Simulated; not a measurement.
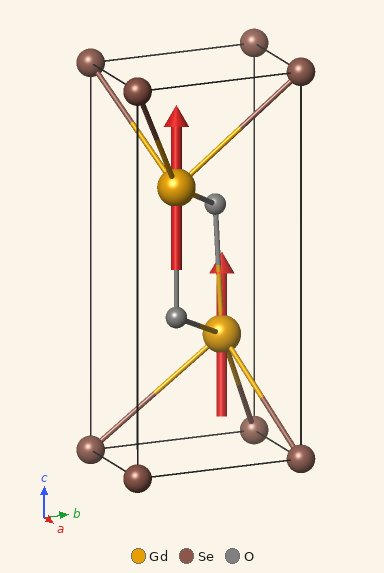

Crystal structure, ball-and-stick style, seen slightly off an axis. Atoms at the boundary of the simulation cell (the box) are drawn once for each face, edge or corner they touch. Arrows are the site magnetic moments above 0.25 μB (those induced on non-metal atoms are left out); longer means larger, and red and blue are up and down (without spin-orbit coupling the axis itself is arbitrary).

This is the state reached for Gd2SeO2. All computed values are from the program, DFT PBE+U, scalar-relativistic, plane waves, PAW. Settings: plane-wave cutoff 420 eV, a 6×6×4 sampling of the Brillouin zone, Gaussian smearing of 0.05 eV, U_eff = 6.00 eV on Gd f, collinear spins.

**Classify the order and state the moments.**

Ferromagnetic (within this cell). Site moments: 2 Gd +6.8 to +6.9 μB. The net spin moment of the whole cell is 14.0 μB, including what lies between the atoms and on sites without an arrow.

It goes back to a structure type known for this compound. The cell was then strained or its atoms displaced on purpose. It was run through an electronic-structure code as a DFT input.

At this level of theory the cell isn't at rest (force components up to 0.8 eV/Å), so its distances can differ from those at equilibrium, the more so the softer the solid, and its magnetic state may change on relaxation.

Timing: the PBE+U single point behind this (5 atoms in its input) took 17 s (wall time) on 4 threads of Arm Neoverse V1, with a peak memory of 0.72 GiB. Command: `dft run input.yaml --threads 4 --pin off --max-ram 8192MiB --backend cpu --events-out ev --progress --plain --runs-dir out`. The host was shared with other jobs. The program was a development build.
